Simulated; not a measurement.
## Run report: FeO, geometry relaxation (part 2 of 2)

Continued. System: FeO (F222, 4 atoms in the cell). Method: DFT PBE+U, scalar-relativistic, plane waves, PAW, Ueff = 4 eV on Fe d; cutoff 420 eV, 10×10×5 k-mesh, Gaussian smearing of 0.05 eV, collinear spins. The structure was built on a prototype by a generator; it need not be a known phase. The run did not end well. It belongs to a series of runs on one base structure; here: volume × 0.980.

Geometry of the input (Å; fractional positions):
```
0.0000  2.3568  2.5083
4.2520  2.3568  2.5083
4.2520  4.7137  0.0000
Fe 0.0000  0.0000  0.0000
O  0.2500  0.2500  -0.0000
Fe 0.0000  -0.0000  0.5000
O  0.2500  0.2500  0.5000
```

## Output, continued
```
relax step   6: F+E_penalty+E_count = -10092.20370638 eV  Δ(F+E_penalty+E_count) = -5.873e-4 eV  max|allowed force component| = 2.405e-4 eV/Å  Δτ_max = 0.0000 Å  P = +1.851 GPa  Ω = 50.274 Å³  fix = [volume]  reactions: volume +1.851 GPa  stress off target by 1.34e-1 GPa on what of the cell is left free  SCF on the basis re-selected at this cell (its energy is not comparable with the rows above)  (13 SCF iters)
basis re-selected at this cell: Δ(F+E_penalty+E_count) = -5.873e-4 eV, ΔP = +0.016 GPa vs the last step (what re-selecting the basis moved, of the pressure what is left beyond the Pulay correction that the steps carried, after the strain that the cell walked since its last selection, with what the two solves' SCF thresholds leave and, on support functions, any second-order correction that the steps lacked; it is no measure of the basis error at this ecutwfc). This SCF's stress stands 1.34e-1 GPa from its target on what of the cell is left free (relax.cell.stress_tol is 1.00e-1 GPa) and its largest allowed force component is 2.40e-4 eV/Å (relax.f_tol is 1.00e-2 eV/Å): not within both, so this SCF does not close the relaxation
iter 1 solved again at ethr=6.25e-7 eV; its pass at ethr=3.10e-3 eV (dr2=2.75e-4 eV) is discarded
SCF iter   1: F=—  HF=-10092.203338 eV  |F-HF|=—  |Δ(HF+E_count)|=         —  Δρ=9.90e-4 (↑9.90e-4 ↓9.90e-4)  dr2=2.79e-4  dr2_m=2.00e-4  M=0.000 μB ∫|m|=7.449 μB  β_m=0.30  ethr=6.25e-7  ⟨swp⟩=2.2  Hψ=30692  notcnv=0
preconditioner: auto → Resta (q_TF=auto, 2.668 Å⁻¹)  ε∞=6.4  [insulator: Δε(μ)=0.676 eV  Ē_g=11.926 eV  σ=0.050 eV  W_gap=1.00  n_scr=18 (ndim 8)  ℏωp=27.7 eV  f_vac=0.022  D(μ)=0.00/eV (n_scr^D=0)  ε∞_Penn≈6.4]
spin=Collinear: Resta preconditioning applied to the charge; magnetization (m = ρ↑ − ρ↓) channel mixes plain (no charge-response kernel on spin).
SCF iter   2: F=—  HF=-10092.203574 eV  |F-HF|=—  |Δ(HF+E_count)|=   2.36e-4  Δρ=6.95e-4 (↑6.94e-4 ↓6.95e-4)  dr2=1.10e-4  dr2_m=1.06e-4  M=0.000 μB ∫|m|=7.449 μB  β_m=0.58  ethr=6.25e-7  ⟨swp⟩=2.2  Hψ=7997  notcnv=0
SCF iter   3: F=—  HF=-10092.203864 eV  |F-HF|=—  |Δ(HF+E_count)|=   2.90e-4  Δρ=1.68e-4 (↑1.68e-4 ↓1.68e-4)  dr2=1.97e-5  dr2_m=3.79e-6  M=0.000 μB ∫|m|=7.449 μB  β_m=0.57  ethr=2.51e-7  ⟨swp⟩=2.0  Hψ=9672  notcnv=0
SCF iter   4: F=—  HF=-10092.203875 eV  |F-HF|=—  |Δ(HF+E_count)|=   1.15e-5  Δρ=4.16e-5 (↑4.16e-5 ↓4.16e-5)  dr2=1.86e-6  dr2_m=9.61e-8  M=0.000 μB ∫|m|=7.449 μB  β_m=0.64  ethr=4.48e-8  ⟨swp⟩=2.0  Hψ=8556  notcnv=0
SCF iter   5: F=—  HF=-10092.203876 eV  |F-HF|=—  |Δ(HF+E_count)|=   8.15e-7  Δρ=1.76e-5 (↑1.76e-5 ↓1.76e-5)  dr2=3.00e-7  dr2_m=2.00e-8  M=0.000 μB ∫|m|=7.449 μB  β_m=0.75  ethr=4.23e-9  ⟨swp⟩=2.4  Hψ=7879  notcnv=0
SCF iter   6: F=—  HF=-10092.203876 eV  |F-HF|=—  |Δ(HF+E_count)|=   2.84e-7  Δρ=3.41e-6 (↑3.41e-6 ↓3.41e-6)  dr2=1.79e-8  dr2_m=5.17e-10  M=0.000 μB ∫|m|=7.449 μB  β_m=0.88  ethr=6.82e-10  ⟨swp⟩=2.0  Hψ=7996  notcnv=0
SCF iter   7: F=—  HF=-10092.203876 eV  |F-HF|=—  |Δ(HF+E_count)|=   2.08e-8  Δρ=8.53e-7 (↑8.41e-7 ↓8.53e-7)  dr2=1.45e-9  dr2_m=1.07e-11  M=0.000 μB ∫|m|=7.449 μB  β_m=0.88  ethr=4.08e-11  ⟨swp⟩=2.0  Hψ=16510  notcnv=0
Mixer restart at iter 7: flushing history
SCF iter   8: F=—  HF=-10092.203876 eV  |F-HF|=—  |Δ(HF+E_count)|=         —  Δρ=9.11e-7 (↑9.01e-7 ↓9.11e-7)  dr2=1.57e-9  dr2_m=2.75e-11  M=0.000 μB ∫|m|=7.449 μB  β_m=0.88  ethr=3.28e-12  ⟨swp⟩=1.0  Hψ=5766  notcnv=0
SCF iter   9: F=—  HF=-10092.203901 eV  |F-HF|=—  |Δ(HF+E_count)|=   2.43e-5  Δρ=8.96e-5 (↑8.91e-5 ↓8.96e-5)  dr2=1.81e-6  dr2_m=1.84e-6  M=0.000 μB ∫|m|=7.449 μB  β_m=0.76  ethr=3.28e-12  ⟨swp⟩=4.0  Hψ=15236  notcnv=0
SCF iter  10: F=—  HF=-10092.203912 eV  |F-HF|=—  |Δ(HF+E_count)|=   1.18e-5  Δρ=1.01e-4 (↑1.00e-4 ↓1.01e-4)  dr2=2.51e-6  dr2_m=2.32e-6  M=0.000 μB ∫|m|=7.449 μB  β_m=0.09  ethr=3.28e-12  ⟨swp⟩=3.0  Hψ=13950  notcnv=0
SCF iter  11: F=—  HF=-10092.203913 eV  |F-HF|=—  |Δ(HF+E_count)|=   5.50e-7  Δρ=6.87e-5 (↑6.83e-5 ↓6.87e-5)  dr2=1.25e-6  dr2_m=1.08e-6  M=0.000 μB ∫|m|=7.449 μB  β_m=0.04  ethr=3.28e-12  ⟨swp⟩=3.0  Hψ=13950  notcnv=0
SCF iter  12: F=—  HF=-10092.203918 eV  |F-HF|=—  |Δ(HF+E_count)|=   5.14e-6  Δρ=5.59e-5 (↑5.56e-5 ↓5.59e-5)  dr2=8.76e-7  dr2_m=7.13e-7  M=0.000 μB ∫|m|=7.449 μB  β_m=0.06  ethr=3.28e-12  ⟨swp⟩=3.0  Hψ=13950  notcnv=0
SCF iter  13: F=—  HF=-10092.203938 eV  |F-HF|=—  |Δ(HF+E_count)|=   2.00e-5  Δρ=4.78e-5 (↑4.75e-5 ↓4.78e-5)  dr2=5.10e-7  dr2_m=5.22e-7  M=0.000 μB ∫|m|=7.449 μB  β_m=0.14  ethr=3.28e-12  ⟨swp⟩=4.1  Hψ=15711  notcnv=0
SCF iter  14: F=—  HF=-10092.203996 eV  |F-HF|=—  |Δ(HF+E_count)|=   5.78e-5  Δρ=3.59e-5 (↑3.57e-5 ↓3.59e-5)  dr2=2.66e-7  dr2_m=2.94e-7  M=0.000 μB ∫|m|=7.449 μB  β_m=0.50  ethr=3.28e-12  ⟨swp⟩=4.0  Hψ=18042  notcnv=0
SCF iter  15: F=—  HF=-10092.204071 eV  |F-HF|=—  |Δ(HF+E_count)|=   7.53e-5  Δρ=2.86e-5 (↑2.83e-5 ↓2.86e-5)  dr2=2.03e-7  dr2_m=1.85e-7  M=0.000 μB ∫|m|=7.449 μB  β_m=0.69  ethr=3.28e-12  ⟨swp⟩=5.1  Hψ=19266  notcnv=0
SCF iter  16: F=—  HF=-10092.204074 eV  |F-HF|=—  |Δ(HF+E_count)|=   2.86e-6  Δρ=2.12e-5 (↑2.10e-5 ↓2.12e-5)  dr2=1.25e-7  dr2_m=1.01e-7  M=0.000 μB ∫|m|=7.449 μB  β_m=0.85  ethr=3.28e-12  ⟨swp⟩=4.0  Hψ=17759  notcnv=0
SCF iter  17: F=-10092.204075 eV  HF=-10092.204074 eV  |F-HF|=1.52e-8  |Δ(HF+E_count)|=   4.21e-7  Δρ=6.10e-6 (↑6.05e-6 ↓6.10e-6)  dr2=1.56e-8  dr2_m=7.02e-9  M=0.000 μB ∫|m|=7.449 μB  ethr=3.28e-12  ⟨swp⟩=1.8  Hψ=21132  notcnv=0
SCF 7 converged in 17 iterations: F = -10092.204075 eV  dr2 = 1.56e-8
relax step   7: F+E_penalty+E_count = -10092.20407450 eV  Δ(F+E_penalty+E_count) = -3.681e-4 eV  max|allowed force component| = 1.985e-4 eV/Å  Δτ_max = 0.0000 Å  P = +1.672 GPa  Ω = 50.274 Å³  energy of the carried Pulay correction = +3.338e-5 eV  fix = [volume]  reactions: volume +1.672 GPa  (17 SCF iters, dr2 threshold 4.48e-8 eV, accepted)
iter 1 solved again at ethr=5.70e-8 eV; its pass at ethr=3.10e-3 eV (dr2=2.51e-5 eV) is discarded
SCF iter   1: F=—  HF=-10092.203792 eV  |F-HF|=—  |Δ(HF+E_count)|=         —  Δρ=1.15e-4 (↑1.15e-4 ↓1.15e-4)  dr2=7.32e-7  dr2_m=7.97e-9  M=0.000 μB ∫|m|=7.449 μB  β_m=0.30  ethr=5.70e-8  ⟨swp⟩=3.0  Hψ=36857  notcnv=0
```

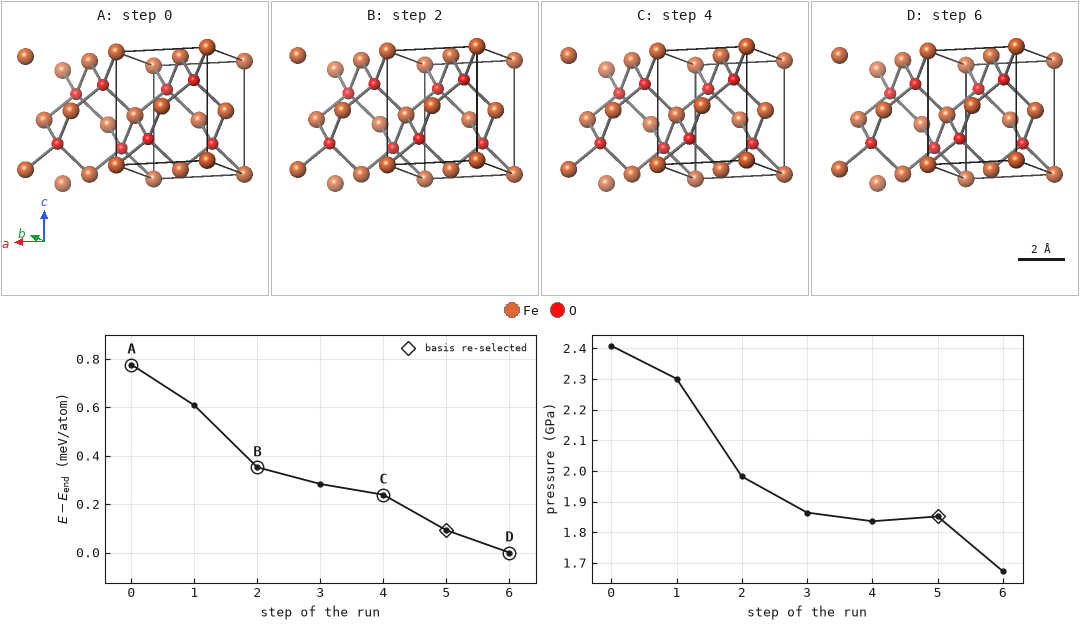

**Figure 1.** Frames of the relaxation (ball-and-stick view of the cell 2 times as large as that of the calculation, set on its symmetry axes, repeated 2 × 1 × 1, seen at an oblique angle) above the curves, on which the letters mark them (the first geometry is step 0 here and step 1 in the log).

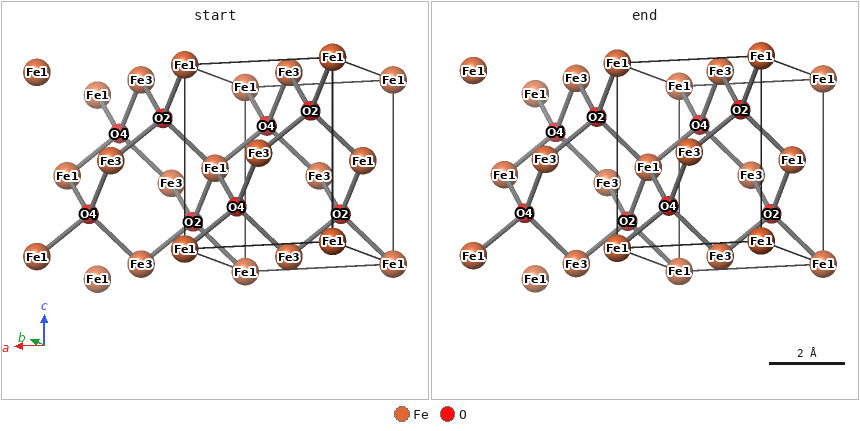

**Figure 2.** Before (left) and after (right) the relaxation, at one scale (ball-and-stick view of the cell 2 times as large as that of the calculation, set on its symmetry axes, repeated 2 × 1 × 1, seen at an oblique angle). The run was cut off at its time limit before the relaxation converged, so the last structure is only a point on the way. No atom moves by more than 0.005 Å relative to the cell. The drawn cell changes at constant volume: a 4.252 → 4.138 Å (−2.7 %), b 4.714 → 4.818 Å (+2.2 %), c 5.017 → 5.043 Å (+0.5 %). Among the contacts that change: Fe1–O2 2.023 → 2.027 Å. Among the angles that change: O2–Fe1–O2 116.6° → 118.6°, Fe1–O2–Fe1 116.6° → 118.6°. The space group stays F222 (No. 22). Over 5 geometry steps the energy falls by 0.8 meV per atom. The pressure goes from 2.41 to 1.67 GPa. (Atoms are counted from 1 in the order of the input.)

```
preconditioner: auto → Resta (q_TF=auto, 2.668 Å⁻¹)  ε∞=6.4  [insulator: Δε(μ)=0.684 eV  Ē_g=11.928 eV  σ=0.050 eV  W_gap=1.00  n_scr=18 (ndim 8)  ℏωp=27.7 eV  f_vac=0.022  D(μ)=0.00/eV (n_scr^D=0)  ε∞_Penn≈6.4]
spin=Collinear: Resta preconditioning applied to the charge; magnetization (m = ρ↑ − ρ↓) channel mixes plain (no charge-response kernel on spin).
Step cancelled. What follows is not a result of the run: it is the report of the last solve that finished, which converged after 17 SCF iterations.
Magnetization: 0.0000 μB (22.0000 up, 22.0000 down)
Absolute magnetization: 7.4516 μB (∫|ρ↑−ρ↓|, with the PAW one-centre terms)
Spin contamination: 3.8922 ħ² per cell (⟨S²⟩ above its minimum at these occupations)
Per-site moments (μB) at R_I (Å): [(3.2645776523562966, 0.8363228798878796), (3.2760022017234486e-6, 0.8363228798878796), (-3.2645972566881922, 0.8363310275031088), (3.2760022018518702e-6, 0.8363228798878796)]
Free energy (F): -10092.204075 eV
Harris-Foulkes:  -10092.204074 eV  (|F-HF|=1.52e-8)
Internal energy: -10092.204075 eV  (E = F + TS)
E sigma→0 (E₀):  -10092.204075 eV
Fermi energy:    10.087502 eV
--- Per-component energies (eV) ---
  E_band       = -707.876985
  E_kinetic    = 1028.278063
  E_local      = -6109.435009  (includes V_loc(G=0)·N_el)
  E_nonlocal   = 558.960793
  E_hartree    = 2499.985167
  E_xc         = -374.760626
  E_vxc        = -480.265039  (∫ρ·V_xc dr)
  E_hubbard    = 1.471182  (on-site DFT+U / exact-exchange correction)
  E_vhub       = -22.205993  (the Hubbard potential's part of the band-sum identity)
  E_paw        = -3059.095138  (= ΣΔE_a)
  E_vpaw       = -683.187074  (= ΣTr[D̂ρ^β])
  E_aug_tail   = 0.006203  (compensation charges beyond the density's cutoff)
  E_ewald      = -4637.614711
  E_smearing   = -0.000000  (= −TS)
  E_closure    = -0.000000  (closes the sum)
  Σ components = -10092.204075   (vs F -10092.204075, Δ=0.00e0)
--- Specified on-site occupations, and those of the state reported ---
  electrons in the specified blocks: 12.5683 specified, 12.5744 found
  site 0 (l=d) ↓: largest change of an orbital's occupation 0.0754; electrons 1.3261 specified, 1.3312 found; spectral distance 0.0103
  site 2 (l=d) ↑: largest change of an orbital's occupation 0.0753; electrons 1.3261 specified, 1.3312 found; spectral distance 0.0103
  site 0 (l=d) ↑: largest change of an orbital's occupation 0.0009; electrons 4.9580 specified, 4.9560 found; spectral distance 0.0011
  site 2 (l=d) ↓: largest change of an orbital's occupation 0.0009; electrons 4.9580 specified, 4.9560 found; spectral distance 0.0011
--- Forces (eV/Å), atoms counted from 1 ---
  atom   1  Fe     0.00000000     0.00000000     0.00000000
  atom   2  O      0.00019846     0.00000000     0.00000000
  atom   3  Fe     0.00000000     0.00000000     0.00000000
  atom   4  O     -0.00019846     0.00000000     0.00000000
  max |Σ_I F_I| component: 2.30e-17 eV/Å
--- Stress (GPa, compression-positive) ---
        1.084025       0.000000       0.000000
        0.000000       1.162048      -0.000000
        0.000000      -0.000000       1.115868
  P = ⅓ Tr σ = 1.1206 GPa (11.206 kbar)
--- Band table (eV; the first three rows and the last of 186) ---
  k-point 0 ↑: bands = ["-78.8517", "-74.7401", "-45.7827", "-44.9057", "-44.0038", "-41.1863", "-40.9176", "-40.5491", "-8.6976", "-7.9216", "3.8055", "3.9487", "4.1359", "4.1386", "5.1278", "5.9185", "5.9423", "7.5027", "8.1427", "8.7118", "8.7220", "9.4536", "10.4270", "12.7701", "13.0509", "14.2671", "14.6489", "16.0239", "19.7557", "22.2152", "22.4459"]
  k-point 1 ↑: bands = ["-78.8515", "-74.7399", "-45.7838", "-44.9067", "-44.0035", "-41.1878", "-40.9189", "-40.5489", "-8.5763", "-7.9474", "3.7562", "4.0439", "4.1752", "4.4489", "4.8157", "5.5605", "6.3513", "7.1574", "8.0419", "8.1589", "8.5672", "9.4619", "11.4790", "12.8543", "13.1350", "13.9757", "14.4754", "16.7318", "19.0311", "22.1267", "22.6427"]
  k-point 2 ↑: bands = ["-78.8514", "-74.7397", "-45.7854", "-44.9082", "-44.0030", "-41.1902", "-40.9211", "-40.5486", "-8.3031", "-8.0621", "3.7307", "4.0995", "4.3363", "4.4401", "5.1421", "5.2322", "6.2700", "6.9481", "7.1923", "8.2229", "8.4384", "9.3236", "12.5594", "13.0573", "13.4245", "14.2247", "14.3209", "16.7043", "18.2839", "20.4280", "21.9880"]
  k-point 92 ↓: bands = ["-78.8507", "-74.7398", "-45.7887", "-44.9113", "-44.0026", "-41.1945", "-40.9252", "-40.5474", "-8.0500", "-7.9879", "2.9963", "3.9699", "4.2600", "5.2236", "5.4220", "6.4042", "6.4608", "6.7624", "6.9251", "7.1318", "8.0233", "8.8531", "12.4705", "12.8184", "13.0269", "13.1681", "16.0623", "16.3017", "18.4703", "19.4853", "21.9495"]
End of that report.
Error: SIGTERM received: cancelled by the caller after 1 completed SCF iterations
```

## Trajectory as extended XYZ (Å, eV, eV/Å), 7 frames, from step=1 to step=7
```
4
Lattice="0.0000 2.3568 2.5083 4.2520 2.3568 2.5083 4.2520 4.7137 0.0000" Properties=species:S:1:pos:R:3:forces:R:3 step=1 energy=-10092.20097 pressure_GPa=2.41
Fe    0.0000    0.0000    0.0000    0.0000   0.0000   0.0000
O     1.0630    1.1784    1.2542    0.0000   0.0000   0.0000
Fe    2.1260    2.3568    0.0000    0.0000   0.0000   0.0000
O     3.1890    3.5353    1.2542    0.0000   0.0000   0.0000
4
Lattice="0.0000 2.3596 2.5143 4.2369 2.3596 2.5143 4.2369 4.7192 0.0000" Properties=species:S:1:pos:R:3:forces:R:3 step=2 energy=-10092.20164 pressure_GPa=2.30
Fe    0.0000    0.0000    0.0000    0.0000   0.0000   0.0000
O     1.0592    1.1798    1.2572    0.0000   0.0000   0.0000
Fe    2.1185    2.3596    0.0000    0.0000   0.0000   0.0000
O     3.1777    3.5394    1.2572    0.0000   0.0000   0.0000
4
Lattice="0.0000 2.3726 2.5271 4.1923 2.3726 2.5271 4.1923 4.7453 0.0000" Properties=species:S:1:pos:R:3:forces:R:3 step=3 energy=-10092.20267 pressure_GPa=1.98
Fe    0.0000    0.0000    0.0000    0.0000   0.0000   0.0000
O     1.0481    1.1863    1.2636    0.0000   0.0000   0.0000
Fe    2.0962    2.3726    0.0000    0.0000   0.0000   0.0000
O     3.1442    3.5590    1.2636    0.0000   0.0000   0.0000
4
Lattice="0.0000 2.3832 2.5274 4.1734 2.3832 2.5274 4.1734 4.7664 0.0000" Properties=species:S:1:pos:R:3:forces:R:3 step=4 energy=-10092.20294 pressure_GPa=1.86
Fe    0.0000    0.0000    0.0000    0.0000   0.0000   0.0000
O     1.0433    1.1916    1.2637    0.0000   0.0000   0.0000
Fe    2.0867    2.3832    0.0000    0.0000   0.0000   0.0000
O     3.1300    3.5748    1.2637    0.0000   0.0000   0.0000
4
Lattice="0.0000 2.3933 2.5216 4.1653 2.3933 2.5216 4.1653 4.7865 0.0000" Properties=species:S:1:pos:R:3:forces:R:3 step=5 energy=-10092.20312 pressure_GPa=1.84
Fe    0.0000    0.0000    0.0000    0.0000   0.0000   0.0000
O     1.0413    1.1966    1.2608   -0.0002   0.0000   0.0000
Fe    2.0826    2.3933    0.0000    0.0000   0.0000   0.0000
O     3.1239    3.5899    1.2608    0.0002   0.0000   0.0000
4
Lattice="0.0000 2.3933 2.5216 4.1653 2.3933 2.5216 4.1653 4.7865 0.0000" Properties=species:S:1:pos:R:3:forces:R:3 step=6 energy=-10092.20371 pressure_GPa=1.85
Fe    0.0000    0.0000    0.0000    0.0000   0.0000   0.0000
O     1.0413    1.1966    1.2608   -0.0002   0.0000   0.0000
Fe    2.0826    2.3933    0.0000    0.0000   0.0000   0.0000
O     3.1239    3.5899    1.2608    0.0002   0.0000   0.0000
4
Lattice="0.0000 2.4089 2.5215 4.1385 2.4089 2.5215 4.1385 4.8179 0.0000" Properties=species:S:1:pos:R:3:forces:R:3 step=7 energy=-10092.20407 pressure_GPa=1.67
Fe    0.0000    0.0000    0.0000    0.0000   0.0000   0.0000
O     1.0346    1.2045    1.2607    0.0002   0.0000   0.0000
Fe    2.0692    2.4089    0.0000    0.0000   0.0000   0.0000
O     3.1039    3.6134    1.2607   -0.0002   0.0000   0.0000
```

## What the run reported

```json
{"quantity": "outcome", "value": "stopped at the time limit"}
{"quantity": "space group (tolerance 0.01 Å)", "value": "F222 (22)"}
{"quantity": "final cell", "value": "a = 3.487 Å, b = 5.412 Å, c = 6.351 Å, α = 33.29°, β = 58.40°, γ = 49.88°"}
{"quantity": "wall time", "value": "3.8 min (CPU time 7.5 min)"}
{"quantity": "peak memory", "value": "0.57 GiB"}
```

The run was cut off by its time limit, so the output is incomplete.

Hardware used: 2 threads of Arm Neoverse V1. The host was shared with other jobs. The program was a development build.
